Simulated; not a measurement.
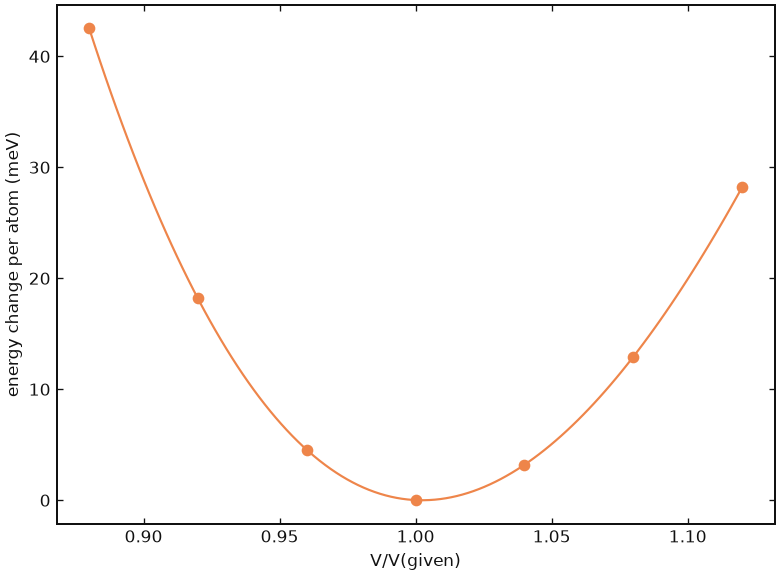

Plotted: energy change per atom against V/V(given) for Ca, space group P6/mmm (No. 191).

The given structure:
```xyz
3
Lattice="6.3344 0.0000 0.0000 -3.1672 5.4857 0.0000 0.0000 0.0000 3.7644" Properties=species:S:1:pos:R:3 pbc="T T T"
Ca    0.0000    0.0000    0.0000
Ca    0.0000    3.6572    1.8822
Ca    3.1672    1.8286    1.8822
```

How it was computed, with an electronic-structure code: plane-wave DFT, scalar-relativistic PAW made under PBE with cores redone for the functional, no dispersion; the given relaxed cell is scaled uniformly, energy at zero smearing counts from the unscaled cell, pressure at the given Fermi-Dirac smearing is positive in compression. Level: r2SCAN, no spin polarisation.

wave cutoff 500 eV; smearing width 0.1 eV; k mesh 7×7×10.

V(given) is 43.60 Å³/atom.

This calculation gives: equilibrium volume 43.71 Å³/atom and bulk modulus 17.5 GPa.

Now the level changes from r2SCAN to PBE, each curve being scaled from that level's own relaxed cell. The second calculation uses wave cutoff 420 eV. Predict the effect.

The equilibrium volume falls from 43.71 to 42.81 Å³/atom (−2.1 %) and the bulk modulus falls from 17.5 to 16.8 GPa (−4.0 %).

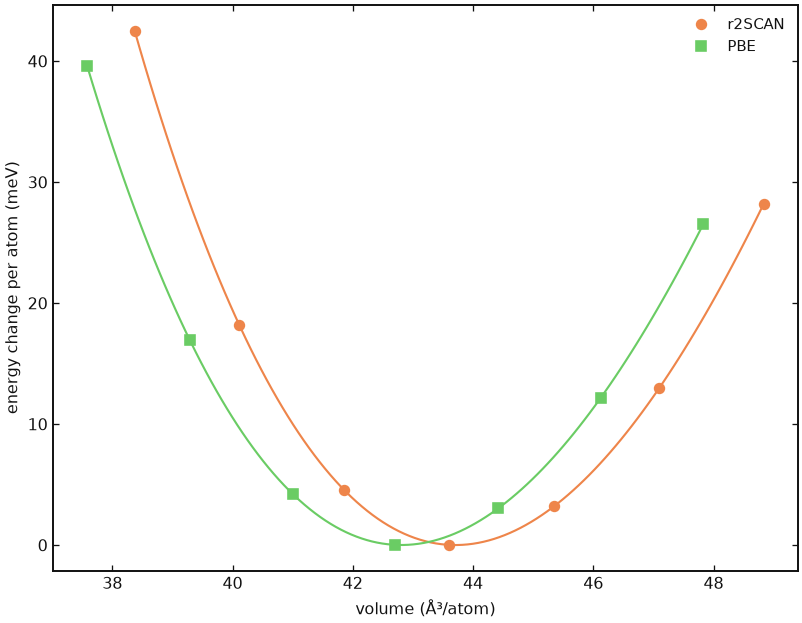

The two results together.

V0 and the bulk modulus come from third-order Birch–Murnaghan fits.

Wall time of the runs with 3 atoms in the input: PBE equation of state (7 runs), 6.9 to 17 s each; r2SCAN equation of state (7 runs), 20 to 39 s each. They ran on one thread of Intel Xeon Platinum 8259CL (Skylake/Cascade Lake). Each time covers all that its run computed. The hosts were shared with other jobs. The program was a development build.
